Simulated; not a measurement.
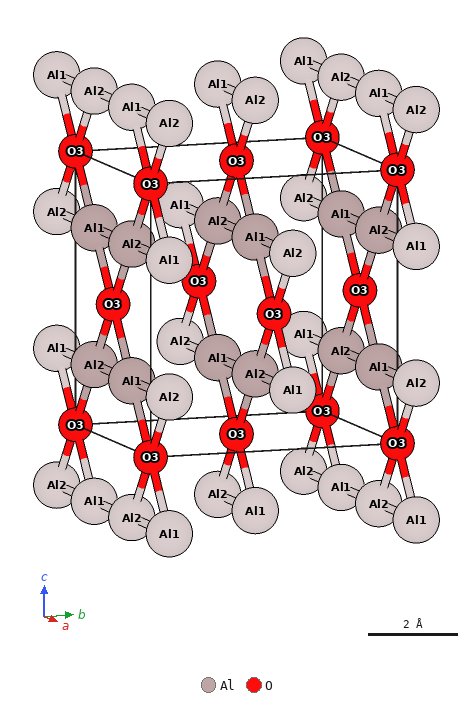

Fig. 1: The input geometry (ball-and-stick view of the cell 4 times as large as that of the calculation, set on its symmetry axes, seen slightly off an axis; neighbours outside the cell are drawn fainter; atoms are numbered from 1 in the order of the input).

# Geometry relaxation of Al2O

- system: Al2O (Fmmm, 3 atoms in the cell)
- method: DFT PBE, scalar-relativistic, plane waves, PAW, no spin polarisation

The structure was made by a generator, so it may or may not be a known phase. Figures and captions count atoms from 1; the log counts them from 0 in places.

**What the program printed**
```
Engine: dft, aarch64-unknown-linux-gnu
Pseudopotentials: kind: paw
Pseudopotential: Al, paw, valence charge 3, recommended cutoff 420 eV (normal), Al.paw
Pseudopotential: O, paw, valence charge 6, recommended cutoff 420 eV (normal), O.paw
Functional definition: PBE
  parameter kappa = 0.804
  parameter beta = 0.06672455060314922
  exchange = pbe_x(kappa = kappa, mu = beta*pi^2/3)
  correlation = pbe_c(beta = beta)
Crystal: 3 atoms, lattice volume = 46.430 Å³
Basis set: ecut = 420 eV, 903 PW (Γ), exchange–correlation on 60×54×54 points (8 copies of the dense FFT grid, shifted against one another)
Bands: 10, of which v1, the nominal top of the filled ones, is band 6 counted from 1 (5 counted from 0)
Symmetry: 8 space group operations
Space group: Fmmm (ITA 69), of the structure as read, at distance tolerance 3.6e-5 Å
k-points: 428 of 2744
Non-local potential: Al, projectors of the file, l = 0: 2, l = 1: 2, l = 2: 1
Non-local potential: O, projectors of the file, l = 0: 2, l = 1: 2, l = 2: 1
PAW form: soft (Blöchl's): semilocal exchange-correlation on the pseudo side does not see the compensation charge
PAW one-centre angular grid: Al, 110 points (default); XC on 64 Gauss nodes
PAW one-centre angular grid: O, 110 points (default); XC on 64 Gauss nodes
Initial density: superposition of atomic densities (neutral atoms: chi_scale 0, normalization atom), corrected by the library's trained network
Initial wavefunctions: pseudopotential atomic-orbital guess
Functional: x = pbe(κ = 0.804, μ = 0.2195149727645171), c = pbe(β = 0.06672455060314922)
SCF iter   1: F=—  HF=-1641.863319 eV  |F-HF|=—  |Δ(HF+E_count)|=         —  Δρ=9.50e-3  dr2=5.51e-2  ethr=1.77e-3  ⟨swp⟩=5.7  Hψ=30569  notcnv=0
preconditioner: auto → Kerker (q_TF=auto, 2.177 Å⁻¹)  [metal: Δε(μ)=0.009 eV  Ē_g=8.715 eV  σ=0.100 eV  W_gap=0.05  n_scr=12 (ndim 8)  ℏωp=17.2 eV  f_vac=0.000  D(μ)=1.09/eV (n_scr^D=10)]
SCF iter   2: F=—  HF=-1641.854039 eV  |F-HF|=—  |Δ(HF+E_count)|=   9.28e-3  Δρ=5.28e-3  dr2=8.75e-3  ethr=4.59e-4  ⟨swp⟩=2.7  Hψ=10097  notcnv=0  defer=3
SCF iter   3: F=—  HF=-1641.853044 eV  |F-HF|=—  |Δ(HF+E_count)|=   9.96e-4  Δρ=2.40e-3  dr2=3.39e-3  ethr=7.29e-5  ⟨swp⟩=1.9  Hψ=5975  notcnv=0  defer=3
SCF iter   4: F=—  HF=-1641.852674 eV  |F-HF|=—  |Δ(HF+E_count)|=   3.70e-4  Δρ=7.59e-4  dr2=3.61e-4  ethr=2.83e-5  ⟨swp⟩=1.0  Hψ=4250  notcnv=0  defer=3
SCF iter   5: F=—  HF=-1641.852666 eV  |F-HF|=—  |Δ(HF+E_count)|=   8.64e-6  Δρ=1.19e-4  dr2=7.25e-6  ethr=3.01e-6  ⟨swp⟩=2.0  Hψ=6250  notcnv=0  defer=3
SCF iter   6: F=—  HF=-1641.852657 eV  |F-HF|=—  |Δ(HF+E_count)|=   9.08e-6  Δρ=1.78e-5  dr2=2.16e-7  ethr=6.05e-8  ⟨swp⟩=2.2  Hψ=6343  notcnv=0  defer=3
SCF iter   7: F=-1641.852657 eV  HF=-1641.852657 eV  |F-HF|=3.43e-10  |Δ(HF+E_count)|=   5.11e-8  Δρ=2.70e-6  dr2=4.81e-9  ethr=8.33e-10  ⟨swp⟩=8.4  Hψ=27788  notcnv=0
SCF 1 converged in 7 iterations: F = -1641.852657 eV  dr2 = 4.81e-9
  greatest PAW one-centre occupation: 0.871 electrons in one spin orbital (limit 2), on the O atom at site 2 (counted from 0), in its partial waves of l = 0
relax step   1: F+E_penalty+E_count = -1641.85265656 eV  Δ(F+E_penalty+E_count) = +0.000e0 eV  max|allowed force component| = 4.602e-31 eV/Å  Δτ_max = 0.0000 Å  P = -0.030 GPa  Ω = 46.430 Å³  (7 SCF iters, dr2 threshold 1.00e-7 eV, accepted)
Crystal: 3 atoms, lattice volume = 46.386 Å³
Initial density: handed on by an earlier stage of this run
Initial wavefunctions: those handed on with the density
iter 1 solved again at ethr=6.66e-8 eV; its pass at ethr=3.10e-3 eV (dr2=7.99e-6 eV) is discarded
SCF iter   1: F=—  HF=-1641.852779 eV  |F-HF|=—  |Δ(HF+E_count)|=         —  Δρ=1.26e-4  dr2=8.67e-6  ethr=6.66e-8  ⟨swp⟩=2.0  Hψ=30984  notcnv=0
preconditioner: auto → Kerker (q_TF=auto, 2.178 Å⁻¹)  [metal: Δε(μ)=0.008 eV  Ē_g=8.629 eV  σ=0.100 eV  W_gap=0.04  n_scr=12 (ndim 8)  ℏωp=17.2 eV  f_vac=0.000  D(μ)=1.04/eV (n_scr^D=10)]
SCF iter   2: F=—  HF=-1641.852766 eV  |F-HF|=—  |Δ(HF+E_count)|=   1.28e-5  Δρ=7.51e-5  dr2=3.22e-6  ethr=6.66e-8  ⟨swp⟩=1.0  Hψ=4280  notcnv=0
SCF iter   3: F=—  HF=-1641.852765 eV  |F-HF|=—  |Δ(HF+E_count)|=   7.76e-7  Δρ=1.86e-5  dr2=1.19e-7  ethr=2.68e-8  ⟨swp⟩=1.9  Hψ=6180  notcnv=0
SCF iter   4: F=-1641.852765 eV  HF=-1641.852765 eV  |F-HF|=2.38e-9  |Δ(HF+E_count)|=   2.42e-8  Δρ=4.09e-6  dr2=7.35e-9  ethr=3.36e-10  ⟨swp⟩=7.2  Hψ=21366  notcnv=0
SCF 2 converged in 4 iterations: F = -1641.852765 eV  dr2 = 7.35e-9
relax step   2: F+E_penalty+E_count = -1641.85276507 eV  Δ(F+E_penalty+E_count) = -1.085e-4 eV  max|allowed force component| = 5.916e-31 eV/Å  Δτ_max = 0.0000 Å  P = +0.001 GPa  Ω = 46.386 Å³  energy of the carried Pulay correction = +8.148e-5 eV  (4 SCF iters, dr2 threshold 4.03e-8 eV, accepted)
Crystal: 3 atoms, lattice volume = 46.393 Å³
iter 1 solved again at ethr=1.36e-8 eV; its pass at ethr=3.10e-3 eV (dr2=1.63e-6 eV) is discarded
SCF iter   1: F=—  HF=-1641.852768 eV  |F-HF|=—  |Δ(HF+E_count)|=         —  Δρ=5.12e-5  dr2=1.43e-6  ethr=1.36e-8  ⟨swp⟩=2.6  Hψ=31271  notcnv=0
SCF iter   2: F=—  HF=-1641.852756 eV  |F-HF|=—  |Δ(HF+E_count)|=   1.17e-5  Δρ=3.02e-5  dr2=5.80e-7  ethr=1.19e-8  ⟨swp⟩=1.0  Hψ=4280  notcnv=0
SCF iter   3: F=—  HF=-1641.852756 eV  |F-HF|=—  |Δ(HF+E_count)|=   5.16e-8  Δρ=2.90e-5  dr2=3.17e-7  ethr=4.84e-9  ⟨swp⟩=2.5  Hψ=6732  notcnv=0
SCF iter   4: F=-1641.852756 eV  HF=-1641.852756 eV  |F-HF|=4.24e-10  |Δ(HF+E_count)|=   6.63e-8  Δρ=3.09e-6  dr2=5.19e-9  ethr=6.53e-11  ⟨swp⟩=5.6  Hψ=23431  notcnv=0
SCF 3 converged in 4 iterations: F = -1641.852756 eV  dr2 = 5.19e-9
relax step   3: F+E_penalty+E_count = -1641.85275610 eV  Δ(F+E_penalty+E_count) = +8.970e-6 eV  max|allowed force component| = 7.231e-31 eV/Å  Δτ_max = 0.0000 Å  P = -0.010 GPa  Ω = 46.393 Å³  energy of the carried Pulay correction = +6.798e-5 eV  (4 SCF iters, dr2 threshold 7.84e-9 eV, accepted)
Initial wavefunctions: pseudopotential atomic-orbital guess (no wavefunctions were taken with the density)
iter 1 solved again at ethr=5.17e-8 eV; its pass at ethr=3.10e-3 eV (dr2=6.20e-6 eV) is discarded
SCF iter   1: F=—  HF=-1641.852698 eV  |F-HF|=—  |Δ(HF+E_count)|=         —  Δρ=7.03e-6  dr2=7.45e-9  ethr=5.17e-8  ⟨swp⟩=3.0  Hψ=42330  notcnv=0
SCF iter   2: F=—  HF=-1641.852687 eV  |F-HF|=—  |Δ(HF+E_count)|=   1.15e-5  Δρ=3.87e-6  dr2=3.21e-9  ethr=6.21e-11  ⟨swp⟩=2.0  Hψ=6703  notcnv=0
SCF iter   3: F=—  HF=-1641.852687 eV  |F-HF|=—  |Δ(HF+E_count)|=   3.48e-9  Δρ=2.12e-6  dr2=1.92e-9  ethr=2.68e-11  ⟨swp⟩=2.6  Hψ=7242  notcnv=0
SCF iter   4: F=—  HF=-1641.852687 eV  |F-HF|=—  |Δ(HF+E_count)|=  2.61e-10  Δρ=5.33e-7  dr2=1.01e-10  ethr=1.60e-11  ⟨swp⟩=2.6  Hψ=6983  notcnv=0
SCF iter   5: F=-1641.852687 eV  HF=-1641.852687 eV  |F-HF|=2.27e-12  |Δ(HF+E_count)|=  6.00e-11  Δρ=9.42e-8  dr2=2.96e-12  ethr=1.00e-12  ⟨swp⟩=5.6  Hψ=16374  notcnv=0
SCF 4 converged in 5 iterations: F = -1641.852687 eV  dr2 = 2.96e-12
relax step   4: F+E_penalty+E_count = -1641.85268665 eV  Δ(F+E_penalty+E_count) = +6.944e-5 eV  max|allowed force component| = 3.451e-31 eV/Å  Δτ_max = 0.0000 Å  P = -0.013 GPa  Ω = 46.393 Å³  stress off target by 1.84e-2 GPa  SCF on the basis re-selected at this cell (its energy is not comparable with the rows above)  (5 SCF iters)
```

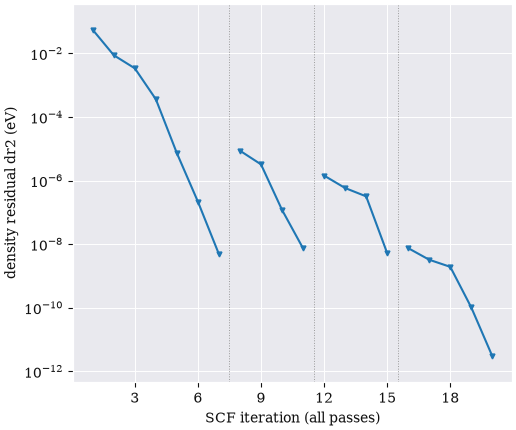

Fig. 2: Convergence of the self-consistent field: density residual dr2 against the SCF iteration. The dotted lines part the SCF passes of the relaxation: geometry steps, rejected trials and re-solves on a re-selected basis. The passes take 7, 4, 4 and 5 iterations.

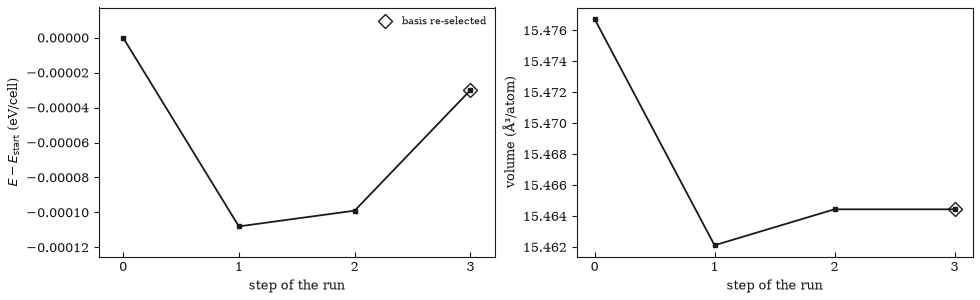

Fig. 3: Progress of the relaxation, step by step (the first geometry is step 0 here and step 1 in the log). After 2 geometry steps the energy has fallen by 0.1 meV per cell of the calculation. All forces vanish by symmetry, so only the cell relaxes. Pressure: −0.03 GPa at the start and −0.01 GPa at the end. The atoms keep their places relative to the cell (all moves are under 0.005 Å). Cell: a 5.002 → 5.005 Å (+0.1 %), b 5.933 → 5.928 Å (−0.1 %), c 6.259 → 6.254 Å (−0.1 %). Volume −0.1 %. The space group stays Fmmm (No. 69). A last SCF at the same geometry on a re-selected plane-wave basis shifts the energy by +0.1 meV per cell of the calculation.

```
basis re-selected at this cell: Δ(F+E_penalty+E_count) = +6.944e-5 eV, ΔP = -0.003 GPa vs the last step (what re-selecting the basis moved, of the pressure what is left beyond the Pulay correction that the steps carried, after the strain that the cell walked since its last selection, with what the two solves' SCF thresholds leave and, on support functions, any second-order correction that the steps lacked; it is no measure of the basis error at this ecutwfc). This SCF's stress stands 1.84e-2 GPa from its target on what of the cell is left free (relax.cell.stress_tol is 5.00e-2 GPa) and its largest allowed force component is 3.45e-31 eV/Å (relax.f_tol is 1.00e-2 eV/Å): within both
SCF converged after 5 iterations
Free energy (F): -1641.852687 eV
Harris-Foulkes:  -1641.852687 eV  (|F-HF|=2.27e-12)
Internal energy: -1641.847468 eV  (E = F + TS)
E sigma→0 (E₀):  -1641.850077 eV
Entropy (-TS):   -0.005218 eV (-1.739 meV/atom)
Fermi energy:    6.470031 eV
--- Per-component energies (eV) ---
  E_band       = -10.172037
  E_kinetic    = 220.869297
  E_local      = -492.189979  (includes V_loc(G=0)·N_el)
  E_nonlocal   = 68.393171
  E_hartree    = 193.160441
  E_xc         = -152.330938
  E_vxc        = -150.873815  (∫ρ·V_xc dr)
  E_paw        = -1092.390170  (= ΣΔE_a)
  E_vpaw       = -42.694009  (= ΣTr[D̂ρ^β])
  E_aug_tail   = 0.002418  (compensation charges beyond the density's cutoff)
  E_ewald      = -387.361708
  E_smearing   = -0.005218  (= −TS)
  E_closure    = 0.000000  (closes the sum)
  Σ components = -1641.852687   (vs F -1641.852687, Δ=0.00e0)
--- Forces (eV/Å), atoms counted from 1 ---
  atom   1  Al     0.00000000     0.00000000    -0.00000000
  atom   2  Al     0.00000000     0.00000000    -0.00000000
  atom   3  O      0.00000000     0.00000000     0.00000000
  max |Σ_I F_I| component: 4.19e-31 eV/Å
--- Stress (GPa, compression-positive) ---
       -0.014667      -0.000000       0.000000
       -0.000000      -0.004786      -0.000000
        0.000000      -0.000000      -0.018376
  P = ⅓ Tr σ = -0.0126 GPa (-0.126 kbar)
--- Band table (eV; the first three rows and the last of 428) ---
  k-point 0: bands = ["-13.5980", "-0.3722", "-0.2340", "0.5468", "2.3665", "8.9214", "9.2156", "10.7408", "10.9152", "11.8395"]
  k-point 1: bands = ["-13.5882", "-0.6832", "-0.0473", "0.6846", "2.3712", "8.4709", "8.9670", "10.8924", "11.4286", "11.8834"]
  k-point 2: bands = ["-13.5605", "-1.0645", "0.0327", "1.0138", "2.3961", "7.5495", "8.7331", "10.9809", "11.3981", "12.2609"]
  k-point 427: bands = ["-13.3228", "-2.7839", "-0.0397", "2.0523", "3.8532", "5.0611", "7.1084", "10.8081", "10.8669", "11.7641"]
--- Relaxed structure (3 steps of the walk, 3 accepted, 1 SCFs on fresh bases) ---
  F+E_penalty+E_count = -1641.85268665 eV   max|allowed force component| = 3.451e-31 eV/Å   (the final SCF, on the basis selected at the relaxed cell)
  cell:  # Å, volume = 46.3933 Å³
    - [0.0, 2.964123731499977, 3.127145601598525]
    - [2.5025392431521776, 0.0, 3.127145601598525]
    - [2.5025392431521776, 2.964123731499977, 0.0]
  atoms:
    - { symbol: Al, position: [0.5, 0.0, 0.5] }
    - { symbol: Al, position: [2.7755575615628914e-17, 0.5, -2.7755575615628914e-17] }
    - { symbol: O, position: [0.0, 0.0, 0.0] }
```

**Trajectory as extended XYZ (Å, eV, eV/Å), 4 frames, from step=1 to step=4**
```
3
Lattice="0.0000 2.9663 3.1296 2.5008 0.0000 3.1296 2.5008 2.9663 0.0000" Properties=species:S:1:pos:R:3:forces:R:3 step=1 energy=-1641.85266 pressure_GPa=-0.03
Al    1.2504    2.9663    1.5648    0.0000   0.0000   0.0000
Al    1.2504    0.0000    1.5648    0.0000   0.0000   0.0000
O     0.0000    0.0000    0.0000    0.0000   0.0000   0.0000
3
Lattice="0.0000 2.9635 3.1281 2.5019 0.0000 3.1281 2.5019 2.9635 0.0000" Properties=species:S:1:pos:R:3:forces:R:3 step=2 energy=-1641.85277 pressure_GPa=0.00
Al    1.2509    2.9635    1.5641    0.0000   0.0000   0.0000
Al    1.2509    0.0000    1.5641    0.0000   0.0000   0.0000
O     0.0000    0.0000    0.0000    0.0000   0.0000   0.0000
3
Lattice="0.0000 2.9641 3.1271 2.5025 0.0000 3.1271 2.5025 2.9641 0.0000" Properties=species:S:1:pos:R:3:forces:R:3 step=3 energy=-1641.85276 pressure_GPa=-0.01
Al    1.2513    2.9641    1.5636    0.0000   0.0000   0.0000
Al    1.2513    0.0000    1.5636    0.0000   0.0000   0.0000
O     0.0000    0.0000    0.0000    0.0000   0.0000   0.0000
3
Lattice="0.0000 2.9641 3.1271 2.5025 0.0000 3.1271 2.5025 2.9641 0.0000" Properties=species:S:1:pos:R:3:forces:R:3 step=4 energy=-1641.85269 pressure_GPa=-0.01
Al    1.2513    2.9641    1.5636    0.0000   0.0000   0.0000
Al    1.2513    0.0000    1.5636    0.0000   0.0000   0.0000
O     0.0000    0.0000    0.0000    0.0000   0.0000   0.0000
```

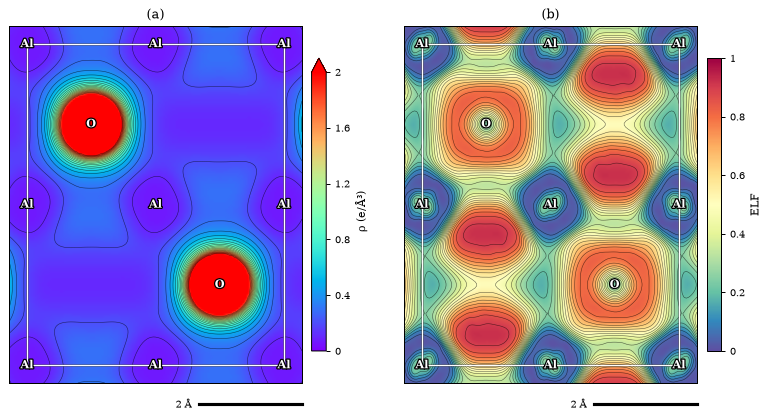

Fig. 4: (a) valence pseudo-density; (b) electron localisation function on the (010) plane of the conventional cell. The section cuts through Al and O sites. Al–O (2.00 Å): ρ is about 0.46 e/Å³ halfway; the ELF is about 0.65 at the midpoint. Al–Al (2.50 Å): the density is about 0.29 e/Å³ at the midpoint; the ELF peaks at about 0.65 between the atoms. Away from the nuclei the density in this plane falls to 0.11 e/Å³ at its lowest. The fields are those of the smooth PAW valence density.

The run was set up as follows.

**Input**
```yaml
crystal:
  lattice:
    - [0.0, 2.9662501035, 3.1295572198]
    - [2.5008082155, 0.0, 3.1295572198]
    - [2.5008082155, 2.9662501035, 0.0]
  atoms:
    - { symbol: Al, position: [0.5, 0.0, 0.5] }
    - { symbol: Al, position: [0.0, 0.5, 0.0] }
    - { symbol: O, position: [0.0, 0.0, 0.0] }
basis:
  ecutwfc: 420
kpoints:
  mp_grid: { grid: [14, 14, 14] }
hamiltonian:
  xc: pbe
scf:
  occupations: { method: gaussian, width: 0.1 }
output:
  forces: true
  stress: true
  eigenvalues: true
  write_density: true
  write_potential: true
  elf: true
  volumetric_format: npy
relax:
  adjacent_minimum: "off"
  f_tol: 0.01
  max_steps: 80
  cell: { stress_tol: 0.05 }
```

Command:
```bash
dft run input.yaml --threads 1 --pin off --max-ram 2560MiB --backend cpu --events-out ev --progress --plain --runs-dir out
```

**Key numbers**

```json
{"quantity": "outcome", "value": "converged"}
{"quantity": "space group (tolerance 0.01 Å)", "value": "Fmmm (69)"}
{"quantity": "electrons treated", "value": "12"}
{"quantity": "free energy", "value": "−1641.8527 eV"}
{"quantity": "Fermi energy", "value": "6.470 eV"}
{"quantity": "gap on the k-point mesh", "value": "none (metallic)"}
{"quantity": "pressure", "value": "−0.01 GPa"}
{"quantity": "final volume", "value": "46.39 Å³"}
{"quantity": "largest force (length of the vector) at the end", "value": "under 0.001 eV/Å"}
{"quantity": "final cell", "value": "a = 4.309 Å, b = 4.005 Å, c = 3.879 Å, α = 66.23°, β = 58.29°, γ = 55.48°"}
{"quantity": "hardware", "value": "1 thread of Arm Neoverse V1, 24 GiB of memory available, shared host"}
{"quantity": "wall time", "value": "49 s"}
{"quantity": "peak memory", "value": "0.49 GiB"}
```
